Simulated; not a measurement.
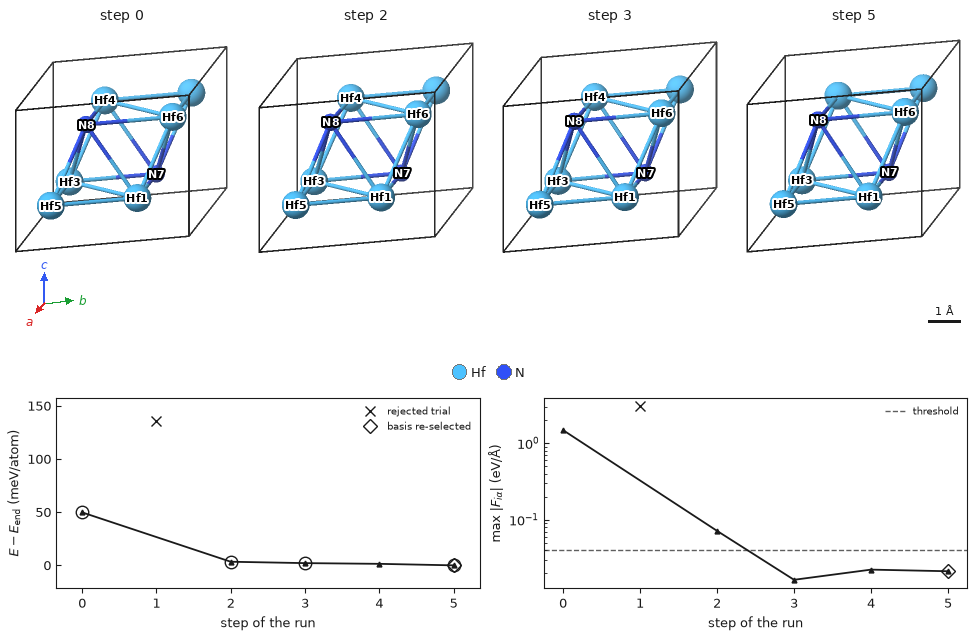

Frames of a relaxation of crystalline Hf3N (built on the Ni3Sn (D0_19)_194 type) (coarse preliminary run), marked on the history of the run. The picture is a ball-and-stick view of the cell of the calculation, seen slightly off an axis.

Case: Ni3Sn (D0_19) type (P6_3/mmc, No. 194).

Method: DFT PBE, scalar-relativistic, plane waves, PAW. Settings: plane-wave cutoff 420 eV; k-point mesh 3 × 3 × 4; occupations gaussian; smearing width 0.1 eV; no spin polarisation; cell and atoms relaxed; force threshold 0.04 eV/Å; at most 70 steps.

What happens along the run?

Answer. The largest moves relative to the cell, 0.038 Å, are those of Hf atoms. N stays in place. Cell: a = b 5.768 → 5.803 Å (+0.6 %), c 4.629 → 4.839 Å (+4.5 %). Volume +5.8 %. Some distances before and after: Hf–Hf 2.853 → 2.966 Å, Hf–Hf 2.890 → 2.972 Å, Hf–N 2.849 → 2.920 Å, Hf–Hf 2.878 → 2.831 Å. The space group stays P6_3/mmc (No. 194). After 3 accepted moves (5 points after the start) the energy has fallen by 49.8 meV per atom. The largest force component goes from 1.5 to 0.021 eV/Å. The pressure goes from 7.13 to −0.04 GPa. The line search rejected the trial step at point 1 of the run, counted from 0. The SCF was repeated once at an unchanged geometry on a basis and grid sized afresh for the cell, which shifted the energy by 1.4 meV per atom at most. Cost: 29 s on 1 thread of Intel(R) Xeon(R) 6975P-C (Granite Rapids) (shared host), peak memory 0.5 GiB. Energy changes below include the shifts from bases selected anew. From step 0 to 2: Hf atoms move most (0.04 Å), volume +5.2 %, energy −46.4 meV per atom. From step 2 to 3: volume +0.4 %, energy −1.3 meV per atom. From step 3 to 5: volume +0.2 %, energy −2.1 meV per atom.
